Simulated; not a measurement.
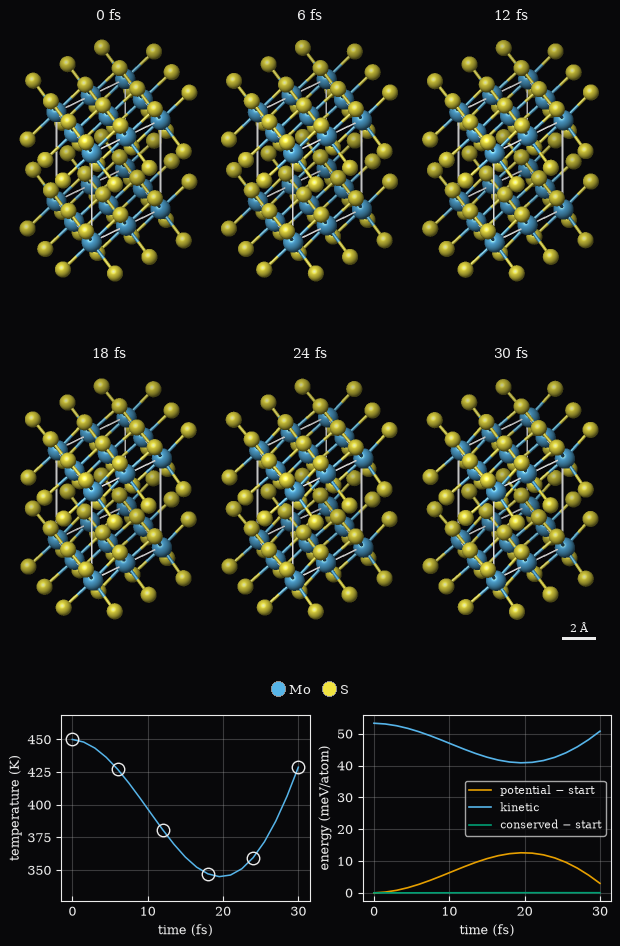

A Born-Oppenheimer molecular dynamics run of a 12-atom cell of MoS2 (built on the 1T (CdI2) bulk type), 30 fs long. Frames and the history of the run. Style: ball-and-stick. Shown: the simulation cell, from a free direction. Bonds to atoms that aren't drawn are left out.

Method: DFT, PBEsol, plane waves, PAW. Set-up: plane-wave cutoff 420 eV; k-point mesh 3 × 3 × 2; Fermi-Dirac smearing 0.039 eV; Nosé-Hoover thermostat (NVT); set temperature 450 K; time step 1.5 fs.

Describe the run.

In the second half of the run the atoms are, in the root-mean-square, this far from where they began (common drift taken out): Mo 0.10 Å, S 0.08 Å. The run lasts only 30 fs, too short to tell vibration from diffusion. Over the second half the temperature averages 369 K (spread ±26 K). The potential energy still changes at the end, so equilibrium isn't shown. The potential energy in the second half lies on average 9.9 meV per atom above the first frame.

Limits of the set-up: the k-point mesh may be coarse for a cell with partly filled bands; without a dispersion correction the spacing of layers or molecules that only dispersion holds together is unreliable.

The PBEsol dynamics run behind this (12 atoms in its input) needed 68 s of wall time on 4 threads of Intel Xeon at 2.5 GHz (Skylake/Cascade Lake), with a peak memory of 0.71 GiB. Command: `dft run input.yaml --threads 4 --pin off --max-ram 3686MiB --backend cpu --events-out ev --progress --plain --runs-dir out`. The host was shared, and the program was a development build.
